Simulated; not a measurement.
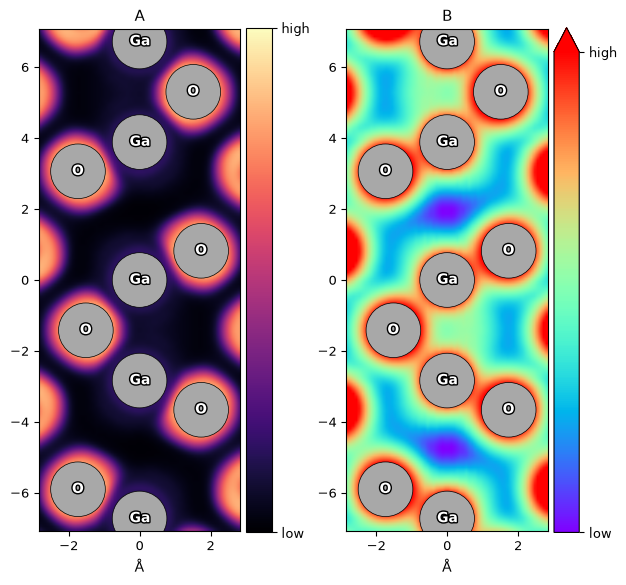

Ga2O3: 2 fields on the (010) plane of the conventional cell, with unlabelled colour scales. Grey discs cover the atomic cores.

Space group R-3c; started from the corundum prototype, which need not be the ambient phase.

Method: DFT, PBE0, plane waves, PAW.

**The panels show electron localisation function and valence pseudo-density in some order. Assign them.**

Panel A: electron localisation function. Panel B: valence pseudo-density. From the grid: Ga–O (1.93 Å): ρ at the midpoint is about 0.69 e/Å³; the ELF peaks at about 0.85 in the valence shell of O, 0.6 Å from its nucleus, and is about 0.35 at the midpoint. Ga–O (2.07 Å): ρ at the midpoint is about 0.5 e/Å³; the ELF peaks at about 0.85 in the valence shell of O, 0.6 Å from its nucleus, and is about 0.25 at the midpoint; no shared electron pair shows on this line.

Cost: the PBE0 single point behind this (10 atoms in its input) took 52 s (wall time) on 4 threads of Intel Xeon 6975P-C (Granite Rapids), with a peak memory of 1.7 GiB. The host was shared, and the program was a development build.
